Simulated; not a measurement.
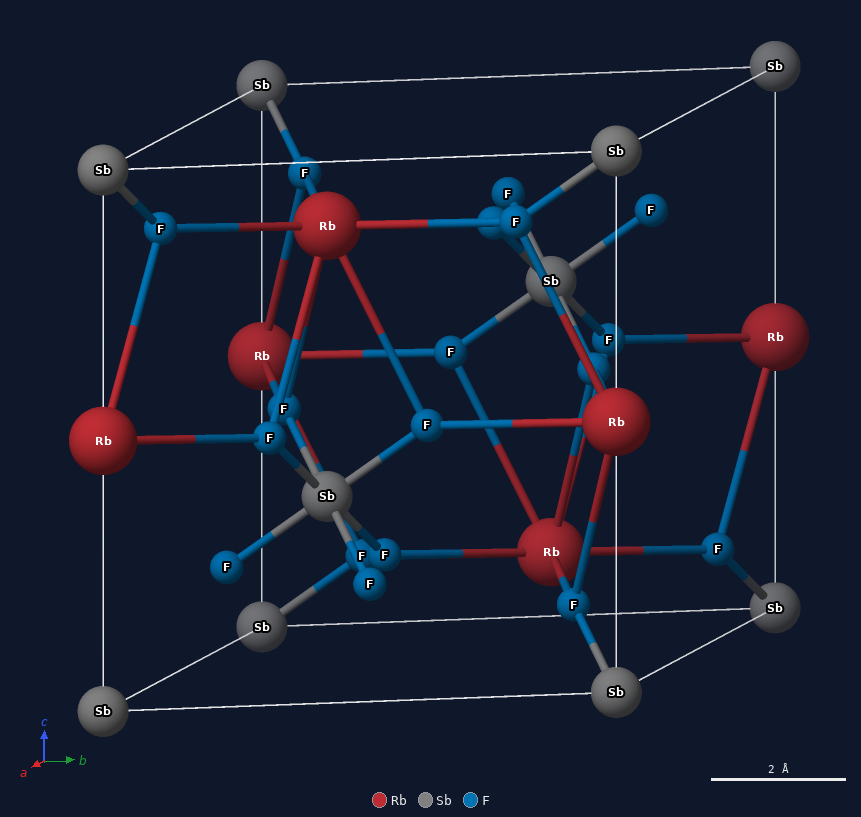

An orthographic ball-and-stick view of the structure, slightly off an axis. Thin lines show the conventional unit cell, with boundary atoms drawn in all their periodic places. Cell: a = 7.87 Å, b = 7.87 Å, c = 8.23 Å, α = 90.00°, β = 90.00°, γ = 120.00°.

Where the cell comes from: a generated cell, made by putting these elements into a known structure type (the compound may or may not exist in this form). No relaxation was applied. The program was used for an electronic-structure calculation on it.

In words:

Answer. Formula: RbSbF6. It is rhombohedral (trigonal R), space group R-3 (No. 148). With Z = 3, the cell contains 3 Rb, 3 Sb, 18 F. About every Rb there are twelve F at about 3.1 to 3.4 Å. Sb is surrounded by six F in an octahedral arrangement at about 1.9 Å. F is coordinated by two Rb and one Sb (about 3.1 to 3.4 Å to Rb, 1.9 Å to Sb). With all bonds counted the structure is a three-dimensional framework. Leaving out the bonds to Rb, what remains is separate SbF6 groups.

The calculation used DFT, PAW plane waves, PBE, with plane waves up to 420 eV, k-points about 0.24 Å⁻¹ apart, Fermi-Dirac smearing of 0.1 eV, no spin polarisation.

Classify it as metallic or gapped, with the value.

Answer. An insulator at this level, with a gap of 5.80 eV on the k-mesh.

Predict the Bader charges.

Answer. Rb +0.95 e; Sb +3.32 e; F -0.71 e.

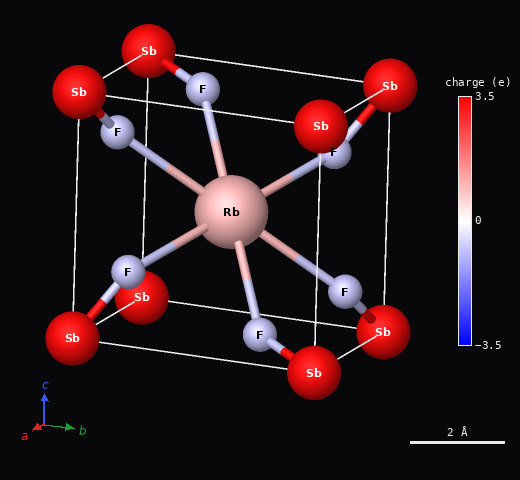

The atoms coloured by those charges. The run's cell of 8 atoms is drawn, so axes and origin can differ from the first picture.

Does the calculation find this structure at rest?

Answer. No. The largest force is 1.55 eV/Å, on F. The pressure is 6.0 GPa, so the cell would expand.

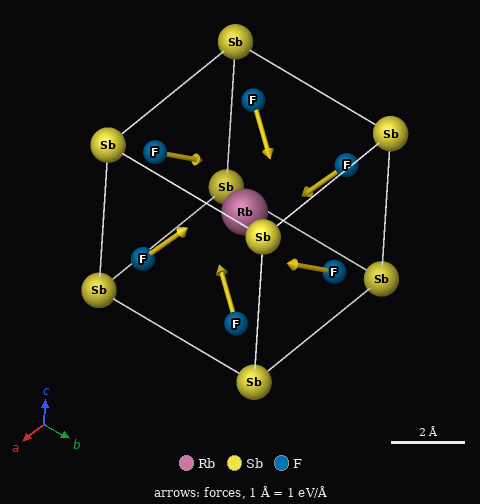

The forces as arrows. The run's cell of 8 atoms is drawn, so axes and origin can differ from the first picture.

Timing: the run behind this (8 atoms in its input) took 1.7 min of wall time on one thread (processor not recorded). The program was a development build.
